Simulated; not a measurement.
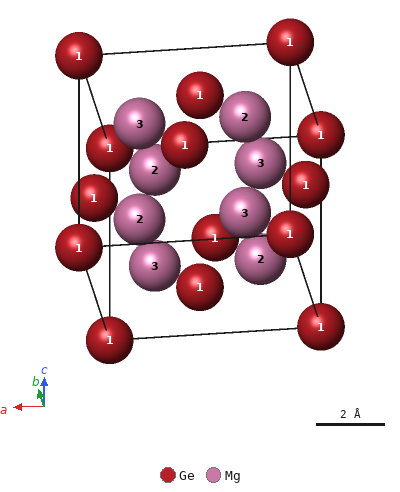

*The input geometry (spheres-only view of the cell 4 times as large as that of the calculation, set on its symmetry axes, seen at an oblique angle; atoms are numbered from 1 in the order of the input).*

## Mg$_{2}$Ge: Wannier-function calculation

Mg$_{2}$Ge (3 atoms in the cell), set up with DFT, PBE, plane waves, PAW.

The structure was built on a prototype by a generator. The geometry comes from this level: r2SCAN.

**Input**
```yaml
crystal:
  lattice:
    - [0.0, 3.1831012372, 3.1831012372]
    - [3.1831012372, 0.0, 3.1831012372]
    - [3.1831012372, 3.1831012372, 0.0]
  atoms:
    - { symbol: Ge, position: [0.0, 0.0, 0.0] }
    - { symbol: Mg, position: [0.25, 0.25, 0.25] }
    - { symbol: Mg, position: [0.75, 0.75, 0.75] }
kpoints:
  mp_grid: { grid: [6, 6, 6] }
  band_path:
    path:
      - [[0.0, 0.0, 0.0], [0.5, -2.179155716049e-35, 0.5], [0.625, 0.25, 0.625]]
      - [[0.375, 0.375, 0.75], [0.0, 0.0, 0.0], [0.5, 0.5, 0.5], [0.5, 0.25, 0.75], [0.5, -2.179155716049e-35, 0.5]]
    npoints: 10
hamiltonian:
  xc: pbe
scf:
  occupations: { method: fermi_dirac, width: 0.02 }
  n_extra_bands: 6
output:
  forces: false
  stress: false
  eigenvalues: true
  wannier:
    kmesh: [4, 4, 4]
    projections: [{ species: Si, l: p }]
    minimise: true
    write_hr: true
    conv_tol: 1.0e-08
    max_iter: 1000
```

Launch command:
```bash
dft run input.yaml --threads 4 --pin off --max-ram 3686MiB --backend cpu --events-out ev --progress --plain --runs-dir out
```

**What the program printed**
```
Error: inconsistent input (output.wannier.projections[].species, crystal.atoms): output.wannier: Si is not a species of this cell
```

**What the run reported**

```tsv
quantity	value
outcome	refused by the program
space group (tolerance 0.01 Å)	Fm-3m (225)
hardware	4 threads of Arm Neoverse V2, 24 GiB of memory available, shared host
```

Some settings of this run were drawn to be unusual or wrong. The program refused the input: “inconsistent input (output.wannier.projections[].species, crystal.atoms): output.wannier: Si is not a species of this cell”

The run behind this (3 atoms in its input) lasted 0.05 s of wall time on 4 threads of Arm Neoverse V2. The machine was shared, and the program was a development build.
